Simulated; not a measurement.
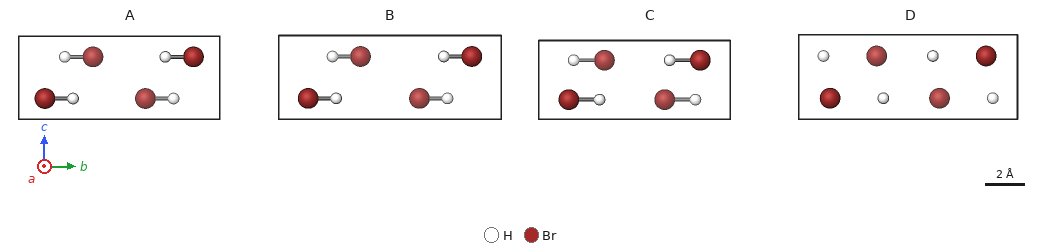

4 geometries from one relaxation of crystalline HBr (built on the TlCl-63 type type), in shuffled order. Style: ball-and-stick. Shown: the conventional cell (2 times the calculation's cell), along the a axis. Lengths and directions refer to the drawn axes.

These are results of an electronic-structure code, DFT, PBEsol, plane waves, PAW, not measurements. Settings: plane-wave cutoff 420 eV; k-point mesh 6 × 6 × 6; occupations fermi dirac; smearing width 0.03 eV; no spin polarisation; cell and atoms relaxed; force threshold 0.01 eV/Å; at most 120 steps.

Order the frames from highest to lowest energy.

Answer. D, C, A, B. They are steps 0, 4, 8, 21, at +1493 meV per atom, +239 meV per atom, +9.9 meV per atom relative to the last. After 18 accepted moves (21 points after the start) the energy has fallen by 1493 meV per atom. The largest force component goes from 1 to under 0.0001 eV/Å. Pressure: −7.57 GPa at the start and 0.00 GPa at the end. The line search rejected the trial step at point 19 of the run, counted from 0. The SCF was repeated twice at an unchanged geometry on a basis and grid sized afresh for the cell, which shifted the energy by 0.8 meV per atom at most. The largest moves relative to the cell, 1.47 Å, are those of H atoms. Largest moves by element: H 1.47 Å, Br 0.13 Å. The drawn cell changes as follows: a 3.931 → 4.301 Å (+9.4 %), b 11.248 → 11.441 Å (+1.7 %), c 4.341 → 4.307 Å (−0.8 %); the volume changes by +10.4 %. Among the contacts that change: Br–H 2.737 → 1.439 Å. New near contacts form: Br–H (2.74 → 1.44 Å). The space group stays Cmcm (No. 63).

The PBEsol relaxation behind this (4 atoms in its input) took 35 s (wall time) on 2 threads of Arm Neoverse V2, with a peak memory of 0.4 GiB. The command was `dft run input.yaml --threads 2 --pin off --max-ram 2211MiB --backend cpu --events-out ev --progress --plain --runs-dir out`. The host was shared, so the time is rough. The program was a development build.
